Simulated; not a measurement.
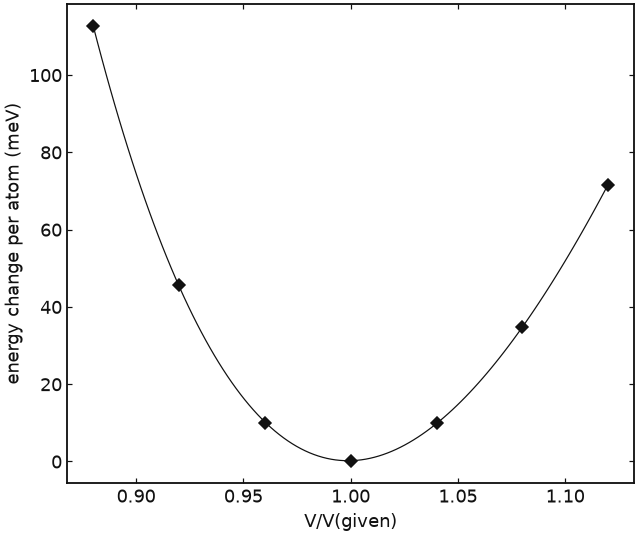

The figure shows the energy change per atom against V/V(given).

Method: plane-wave DFT, scalar-relativistic PAW made under PBE with cores redone for the functional, no dispersion; the given relaxed cell is scaled uniformly, energy at zero smearing counts from the unscaled cell, pressure at the given Fermi-Dirac smearing is positive in compression. Level: r2SCAN, spin-polarised. The state reached is ferromagnetic.

Question: For which of these solids was it computed?
A. Pd, P6_3/mmc (No. 194), 15.0 Å³/atom
B. Mn, Fm-3m (No. 225), 15.5 Å³/atom
C. Co, Pm-3m (No. 221), 12.6 Å³/atom

Answer: C, Co: energy change per atom from 0 meV to 113 meV, V0 12.59 Å³/atom, B0 156 GPa. The others give: Pd, energy change per atom from 0 meV to 160 meV, V0 15.03 Å³/atom, B0 181 GPa; Mn, energy change per atom from 0.00 meV to 59.97 meV.

For Co, limits of the calculation: search for a lower magnetic state is off.

For Mn, limits of the calculation: search for a lower magnetic state is off.

For Pd, limits of the calculation: search for a lower magnetic state is off.

Run times: 21 timed runs behind this (r2SCAN equation of state) took 13 to 52 s of wall time each (median 22 s), on one thread of Intel Xeon Platinum 8259CL (Skylake/Cascade Lake). The hosts were shared with other jobs. The program was a development build.
